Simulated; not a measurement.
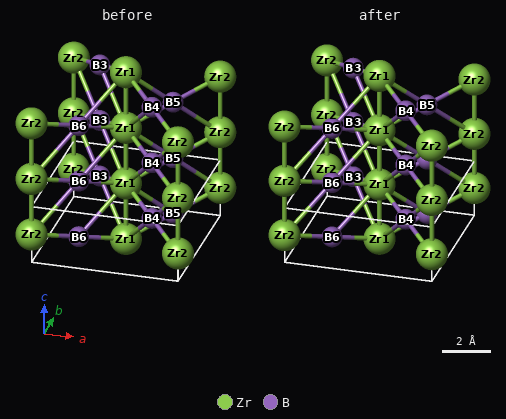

The structure of solid ZrB2 (a generated structure, set up in P4_2/nnm) before (left) and after (right) a relaxation, at one scale.

The picture is a ball-and-stick view of the cell of the calculation, repeated 1 × 1 × 3 with one cell outlined, seen from a free direction.

Computed with DFT PBE, scalar-relativistic, plane waves, PAW.

The input:
```yaml
crystal:
  lattice:
    - [6.4010243062, 0.0, 0.0]
    - [0.0, 6.4010243062, 0.0]
    - [0.0, 0.0, 2.6111780539]
  atoms:
    - { symbol: Zr, position: [0.5, 0.5, 0.0] }
    - { symbol: Zr, position: [0.0, 0.0, 0.5] }
    - { symbol: B, position: [0.25, 0.75, 0.75] }
    - { symbol: B, position: [0.75, 0.25, 0.75] }
    - { symbol: B, position: [0.75, 0.75, 0.25] }
    - { symbol: B, position: [0.25, 0.25, 0.25] }
basis:
  ecutwfc: 420
kpoints:
  mp_grid: { grid: [6, 6, 14] }
hamiltonian:
  xc: pbe
scf:
  occupations: { method: gaussian, width: 0.1 }
output:
  forces: true
  stress: true
  eigenvalues: true
relax:
  adjacent_minimum: "off"
  f_tol: 0.01
  max_steps: 80
  cell: { stress_tol: 0.05 }
```

Run as
```bash
dft run input.yaml --threads 1 --pin off --max-ram 2560MiB --backend cpu --events-out ev --progress --plain --runs-dir out
```

### What changed between the two?

The atoms keep their places relative to the cell (all moves are under 0.005 Å). The volume changes by −1.1 %, with a = b 6.401 → 6.441 Å (+0.6 %), c 2.611 → 2.551 Å (−2.3 %). Among the contacts that change: Zr1–Zr1 2.611 → 2.551 Å, Zr1–B3 2.993 → 2.974 Å, Zr1–B3 (another image) 2.355 → 2.365 Å. The space group stays P4_2/nnm (No. 134). The energy falls by 3.2 meV per atom in 3 accepted moves (4 points after the start). All forces vanish by symmetry, so only the cell relaxes. Pressure: −0.35 GPa at the start and −0.01 GPa at the end. The SCF was repeated once at an unchanged geometry on a basis and grid sized afresh for the cell, which shifted the energy by less than 0.05 meV per atom at most.

Run time: the PBE cell relaxation behind this (6 atoms in its input) took 20 s of wall time on one thread of AMD EPYC 9R45 (Zen 5), with a peak memory of 0.54 GiB. The host was shared, so the time is rough. The program was a development build.
